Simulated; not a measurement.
Run report: Na$_{3}$P, band-structure calculation

The run: band-structure calculation of Na$_{3}$P (Fm-3m, 4 atoms in the cell). Method and program: DFT PBE, scalar-relativistic, plane waves, PAW, no spin polarisation.

The structure was built on a prototype by a generator; it need not be a known phase. Figures and captions count atoms from 1; the log counts them from 0 in places.

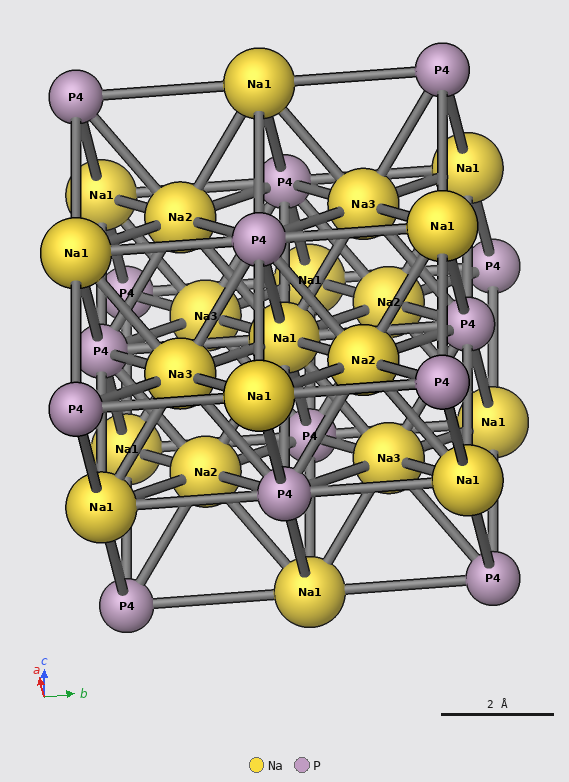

**Figure 1.** The structure as given in the input (ball-and-stick view of the cell 4 times as large as that of the calculation, set on its symmetry axes, seen at an oblique angle; atoms are numbered from 1 in the order of the input). Near neighbours in the crystal (not all of them lie inside the picture): Na has 8 Na at 2.88 Å and 6 P at 3.33 Å; Na has 4 Na at 2.88 Å and 4 P at 2.88 Å; P has 14 Na at 2.88 to 3.33 Å.

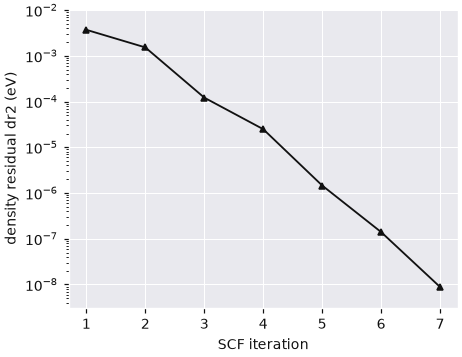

**Figure 2.** Convergence of the self-consistent field: density residual dr2 against the SCF iteration. The residual falls at every step.

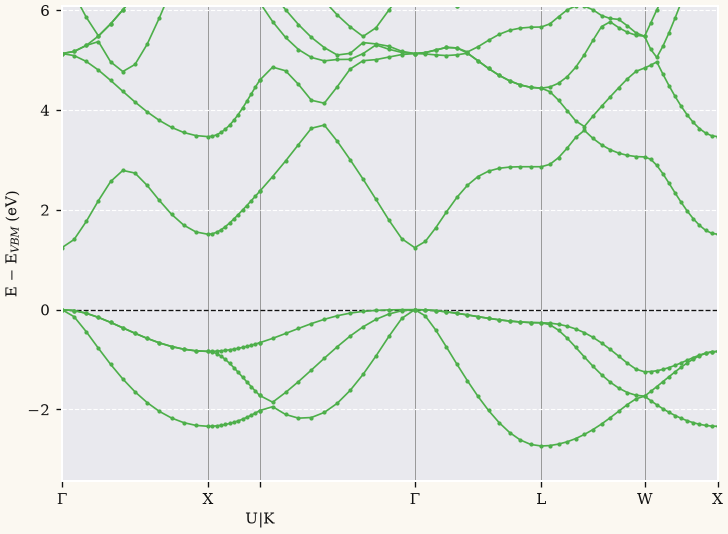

**Figure 3.** Band structure along Γ–X–U|K–Γ–L–W–X, with energies from the valence-band top. There is a gap of 1.24 eV on this path, direct, at Γ.

These pictures come from the run below.

Input:
```yaml
crystal:
  lattice:
    - [0.0, 3.3266730296, 3.3266730296]
    - [3.3266730296, 0.0, 3.3266730296]
    - [3.3266730296, 3.3266730296, 0.0]
  atoms:
    - { symbol: Na, position: [0.5, 0.5, 0.5] }
    - { symbol: Na, position: [0.25, 0.25, 0.25] }
    - { symbol: Na, position: [0.75, 0.75, 0.75] }
    - { symbol: P, position: [0.0, 0.0, 0.0] }
basis:
  ecutwfc: 420
kpoints:
  mp_grid: { grid: [8, 8, 8] }
  band_path:
    path:
      - [[0.0, 0.0, 0.0], [0.5, 0.0, 0.5], [0.625, 0.25, 0.625]]
      - [[0.375, 0.375, 0.75], [0.0, 0.0, 0.0], [0.5, 0.5, 0.5], [0.5, 0.25, 0.75], [0.5, 0.0, 0.5]]
    npoints: 12
hamiltonian:
  xc: pbe
scf:
  occupations: { method: gaussian, width: 0.02 }
  n_extra_bands: 6
output:
  forces: true
  stress: true
  eigenvalues: true
```

Launched with:
```bash
dft run input.yaml --threads 2 --pin off --max-ram 5120MiB --backend cpu --events-out ev --progress --plain --runs-dir out
```

What the program printed:
```
scf.n_extra_bands = 6 over 16 filled bands (N_el = 32.0): the run solves 22 bands
Engine: dft, aarch64-unknown-linux-gnu
Pseudopotentials: kind: paw
Pseudopotential: Na, paw, valence charge 9, recommended cutoff 420 eV (normal), Na.paw
Pseudopotential: P, paw, valence charge 5, recommended cutoff 420 eV (normal), P.paw
Functional definition: PBE
  parameter kappa = 0.804
  parameter beta = 0.06672455060314922
  exchange = pbe_x(kappa = kappa, mu = beta*pi^2/3)
  correlation = pbe_c(beta = beta)
Crystal: 4 atoms, lattice volume = 73.631 Å³
Basis set: ecut = 420 eV, 1459 PW (Γ), exchange–correlation on 64×64×64 points (8 copies of the dense FFT grid, shifted against one another)
Bands: 22, of which v1, the nominal top of the filled ones, is band 16 counted from 1 (15 counted from 0)
Symmetry: 48 space group operations
Space group: Fm-3m (ITA 225), of the structure as read, at distance tolerance 4.2e-5 Å
k-points: 29 of 512
Non-local potential: Na, projectors of the file, l = 0: 3, l = 1: 2, l = 2: 1
Non-local potential: P, projectors of the file, l = 0: 2, l = 1: 2, l = 2: 2
PAW form: soft (Blöchl's): semilocal exchange-correlation on the pseudo side does not see the compensation charge
PAW one-centre angular grid: Na, 110 points (default); XC on 64 Gauss nodes
PAW one-centre angular grid: P, 110 points (default); XC on 64 Gauss nodes
Initial density: superposition of atomic densities (neutral atoms: chi_scale 0, normalization atom), corrected by the library's trained network
Initial wavefunctions: pseudopotential atomic-orbital guess
Functional: x = pbe(κ = 0.804, μ = 0.2195149727645171), c = pbe(β = 0.06672455060314922)
SCF iter   1: F=—  HF=-5215.950450 eV  |F-HF|=—  |Δ(HF+E_count)|=         —  Δρ=1.39e-3  dr2=3.71e-3  ethr=1.77e-3  ⟨swp⟩=6.5  Hψ=3068  notcnv=0
preconditioner: auto → none  [insulator: Δε(μ)=1.266 eV  Ē_g=8.581 eV  σ=0.020 eV  W_gap=1.00  n_scr=14 (ndim 8)  ℏωp=12.2 eV  f_vac=0.000  D(μ)=0.00/eV (n_scr^D=0)  ε∞_Penn≈3.0]
SCF iter   2: F=—  HF=-5215.949637 eV  |F-HF|=—  |Δ(HF+E_count)|=   8.13e-4  Δρ=1.02e-3  dr2=1.53e-3  ethr=1.16e-5  ⟨swp⟩=3.2  Hψ=1360  notcnv=0  defer=42
SCF iter   3: F=—  HF=-5215.949267 eV  |F-HF|=—  |Δ(HF+E_count)|=   3.70e-4  Δρ=3.67e-4  dr2=1.22e-4  ethr=4.80e-6  ⟨swp⟩=2.0  Hψ=736  notcnv=0  defer=42
SCF iter   4: F=—  HF=-5215.949291 eV  |F-HF|=—  |Δ(HF+E_count)|=   2.38e-5  Δρ=1.32e-4  dr2=2.49e-5  ethr=3.80e-7  ⟨swp⟩=2.1  Hψ=888  notcnv=0  defer=42
SCF iter   5: F=—  HF=-5215.949222 eV  |F-HF|=—  |Δ(HF+E_count)|=   6.93e-5  Δρ=2.87e-5  dr2=1.46e-6  ethr=7.79e-8  ⟨swp⟩=2.6  Hψ=910  notcnv=0  defer=42
SCF iter   6: F=—  HF=-5215.949221 eV  |F-HF|=—  |Δ(HF+E_count)|=   4.21e-7  Δρ=9.01e-6  dr2=1.40e-7  ethr=4.57e-9  ⟨swp⟩=2.1  Hψ=699  notcnv=0  defer=42
SCF iter   7: F=-5215.949221 eV  HF=-5215.949221 eV  |F-HF|=6.91e-9  |Δ(HF+E_count)|=   4.15e-8  Δρ=2.29e-6  dr2=8.81e-9  ethr=3.13e-10  ⟨swp⟩=8.1  Hψ=2623  notcnv=0
SCF 1 converged in 7 iterations: F = -5215.949221 eV  dr2 = 8.81e-9
  greatest PAW one-centre occupation: 0.999 electrons in one spin orbital (limit 2), on the Na atom at site 2 (counted from 0), in its partial waves of l = 0
NSCF: frozen V_eff on 74 k-points
SCF converged after 7 iterations
Free energy (F): -5215.949221 eV
Harris-Foulkes:  -5215.949221 eV  (|F-HF|=6.91e-9)
Internal energy: -5215.949221 eV  (E = F + TS)
E sigma→0 (E₀):  -5215.949221 eV
Fermi energy:    5.699577 eV
--- Per-component energies (eV) ---
  E_band       = -600.177636
  E_kinetic    = 434.867343
  E_local      = -3780.445741  (includes V_loc(G=0)·N_el)
  E_nonlocal   = 380.285473
  E_hartree    = 1352.574191
  E_xc         = -180.506837
  E_vxc        = -213.832202  (∫ρ·V_xc dr)
  E_paw        = -1358.515847  (= ΣΔE_a)
  E_vpaw       = -126.200760  (= ΣTr[D̂ρ^β])
  E_aug_tail   = -0.000080  (compensation charges beyond the density's cutoff)
  E_ewald      = -2064.207723
  E_smearing   = -0.000000  (= −TS)
  E_closure    = 0.000000  (closes the sum)
  Σ components = -5215.949221   (vs F -5215.949221, Δ=0.00e0)
--- Forces (eV/Å), atoms counted from 1 ---
  atom   1  Na     0.00000000    -0.00000000     0.00000000
  atom   2  Na     0.00000000     0.00000000     0.00000000
  atom   3  Na     0.00000000    -0.00000000    -0.00000000
  atom   4  P     -0.00000000     0.00000000     0.00000000
  max |Σ_I F_I| component: 2.78e-17 eV/Å
--- Stress (GPa, compression-positive) ---
        5.499647      -0.000000      -0.000000
       -0.000000       5.499647      -0.000000
       -0.000000       0.000000       5.499647
  P = ⅓ Tr σ = 5.4996 GPa (54.996 kbar)
--- Band table (eV; the first three rows and the last of 29) ---
  k-point 0: bands = ["-47.5503", "-46.3811", "-46.3716", "-19.4799", "-19.4799", "-19.4799", "-18.3389", "-18.3389", "-18.3389", "-18.2835", "-18.2835", "-18.2835", "-3.7042", "5.0785", "5.0785", "5.0785", "6.3203", "10.2110", "10.2110", "10.2110", "11.6145", "11.6145"]
  k-point 1: bands = ["-47.5502", "-46.3808", "-46.3720", "-19.4804", "-19.4803", "-19.4803", "-18.3368", "-18.3368", "-18.3362", "-18.2876", "-18.2854", "-18.2854", "-3.6310", "4.3305", "5.0350", "5.0350", "7.0345", "10.1709", "10.3334", "10.3334", "11.2003", "11.2003"]
  k-point 2: bands = ["-47.5501", "-46.3798", "-46.3731", "-19.4816", "-19.4814", "-19.4814", "-18.3306", "-18.3306", "-18.3295", "-18.2976", "-18.2911", "-18.2911", "-3.4423", "3.3393", "4.9377", "4.9377", "7.7467", "10.0660", "10.0660", "10.3474", "11.5188", "11.5188"]
  k-point 28: bands = ["-47.5497", "-46.3766", "-46.3766", "-19.4872", "-19.4825", "-19.4825", "-18.3538", "-18.3450", "-18.3097", "-18.3097", "-18.2785", "-18.2783", "-2.9722", "3.3443", "3.3443", "3.8319", "8.1388", "9.9211", "10.5573", "10.5573", "13.4223", "13.4223"]
```

Results in brief:

| quantity | value |
| --- | --- |
| outcome | converged |
| space group (tolerance 0.01 Å) | Fm-3m (225) |
| electrons treated | 32 |
| free energy | −5215.9492 eV |
| Fermi energy | 5.700 eV |
| gap on the k-point mesh | 1.24 eV |
| gap on the band path | 1.24 eV |
| pressure | 5.50 GPa |
| largest force (length of the vector) | under 0.001 eV/Å |
| hardware | 2 threads of Arm Neoverse V1, 24 GiB of memory available, shared host |
| wall time | 3.2 s (CPU time 5.6 s) |
| peak memory | 0.33 GiB |

Remarks:

The cell is under a pressure of 5.5 GPa at this level, so it is not at its volume of zero pressure.
